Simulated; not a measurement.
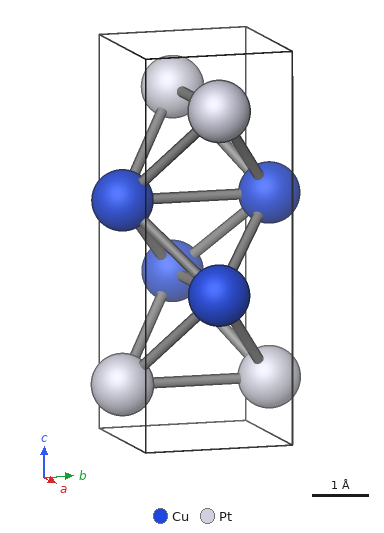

Ball-and-stick drawing of the structure, looking slightly off an axis. The wireframe shows the conventional unit cell. Cell: a = 2.77 Å, b = 2.77 Å, c = 7.20 Å, α = 90.00°, β = 90.00°, γ = 90.00°.

The starting point was a structure type filled with these elements by a generator (whether the compound takes this form wasn't checked). Earlier steps of the study may have refined or changed the cell and positions. A calculation with the program used it as input.

**Summary of the structure:**

The formula is CuPt. Space group P4/nmm (No. 129), lattice primitive tetragonal. In the cell are 2 Cu, 2 Pt, which makes 2 formula units. Within bonding distance, the neighbour counts come to Cu 12 and Pt 12.

All computed values are from DFT r2SCAN, scalar-relativistic, plane waves, PAW. Settings: an energy cutoff of 500 eV, k-points on a 16×16×8 grid, Gaussian smearing of 0.1 eV, no spin polarisation.

**Predict the gap.**

A metal: bands cross the Fermi level.

**List the Bader charges.**

Cu +0.23 e; Pt -0.23 e.

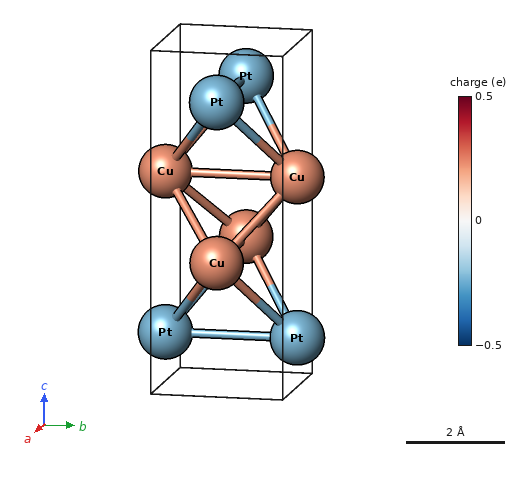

The atoms coloured by those charges. The run's cell of 4 atoms is drawn.

**Can this geometry be taken as optimised?**

No. The largest force is 0.10 eV/Å, on Pt. The pressure is -5.9 GPa, so the cell would contract.

The r2SCAN single point behind this (4 atoms in its input) took 2.8 min of wall time on one thread of Arm Neoverse V2, with a peak memory of 1.1 GiB. Command: `dft run input.yaml --threads 1 --pin off --max-ram 2560MiB --backend cpu --events-out ev --progress --plain --runs-dir out`. The host was shared, so the time is rough. The program was a development build.
